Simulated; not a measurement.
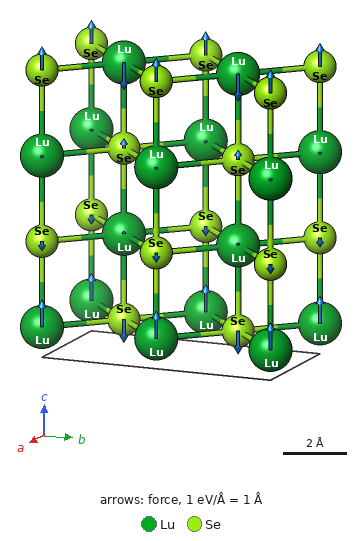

Starting geometry of a slab of composition LuSe (cut from the Fm-3m phase) with the computed forces as blue arrows. Style: ball-and-stick. Shown: the 1 × 2 repeat of the cell, outlined in the plane, without the vacuum, slightly off an axis.

The slab is the (1 0 0) face of LuSe.

Theory: DFT PBE, scalar-relativistic, plane waves, PAW. Settings: plane-wave cutoff 420 eV; k-point mesh 9 × 9 × 1; occupations gaussian; smearing width 0.1 eV; no spin polarisation; dipole correction; atoms relaxed in a fixed cell; force threshold 0.02 eV/Å; at most 60 steps.

### Is this structure relaxed? If not, where do the atoms go?

It isn't relaxed: the largest force vector, on Lu atoms, is 0.92 eV/Å. The final displacements follow the starting forces only in part (cosine between the two patterns 0.55). After 7 geometry steps the energy has fallen by 0.656 eV per cell of the calculation. The largest force component goes from 0.92 to 0.0022 eV/Å. The largest moves relative to the layer's centre, 0.41 Å, are those of Se atoms. Largest moves by element: Se 0.41 Å, Lu 0.35 Å. The cell doesn't change. Near-neighbour distances that change, for instance: Lu–Se 2.819 → 2.997 Å, Lu–Se 2.819 → 2.888 Å, Lu–Se 2.819 → 2.778 Å. Among the angles between lasting bonds that change: Se–Lu–Se 180.0° → 154.9°, Lu–Se–Lu 180.0° → 154.9°, Se–Lu–Se 180.0° → 158.6°.

Time and hardware: the PBE relaxation behind this (8 atoms in its input) took 6.7 min of wall time on 2 threads of Arm Neoverse V1, with a peak memory of 0.93 GiB. The command was `dft run input.yaml --threads 2 --pin off --max-ram 5632MiB --backend cpu --events-out ev --progress --plain --runs-dir out`. The host was shared, and the program was a development build.
